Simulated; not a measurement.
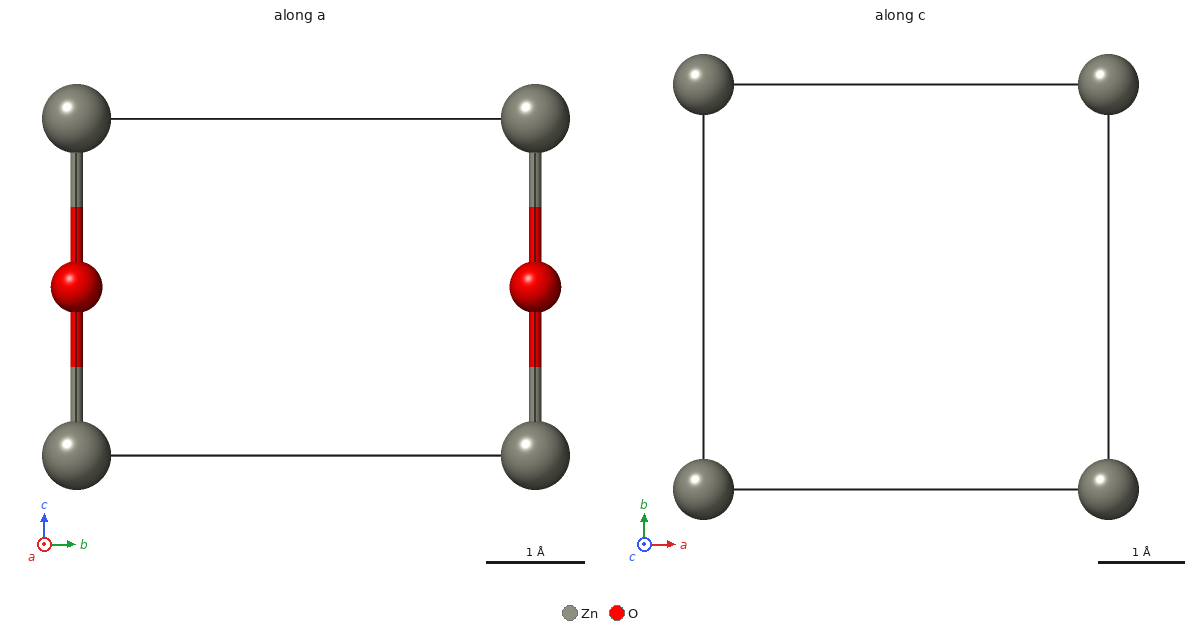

Ball-and-stick drawing of the structure, looking along the a axis and along the c axis. One conventional unit cell is framed, with atoms on its boundary repeated.

ZnO, space group P4/mmm (No. 123), a = 4.71 Å, b = 4.71 Å, c = 3.46 Å, α = 90.00°, β = 90.00°, γ = 90.00°.

Method used: unnamed code, DFT PBE, scalar-relativistic, plane waves, PAW. It ran with a basis cut at 420 eV, an 8×8×8 mesh of k-points, Gaussian smearing of 0.02 eV, no spin polarisation.

Question: Does it come out as a metal, or with a gap?

Answer: A semiconductor at this level, with a gap of 1.85 eV on the k-mesh (the true edges may lie between mesh points, so the gap can be somewhat smaller).

The initial geometry was a random cell made by a generator, so it need not be a real form of the compound. The picture shows the end point of a geometry optimisation with DFT PBE, scalar-relativistic, plane waves, PAW.

A run of the PBE cell relaxation behind this (2 atoms in its input) took 4.1 min of wall time on one thread of Intel Xeon at 2.5 GHz (Skylake/Cascade Lake), with a peak memory of 0.41 GiB. The host was shared, so the time is rough. The program was a development build.
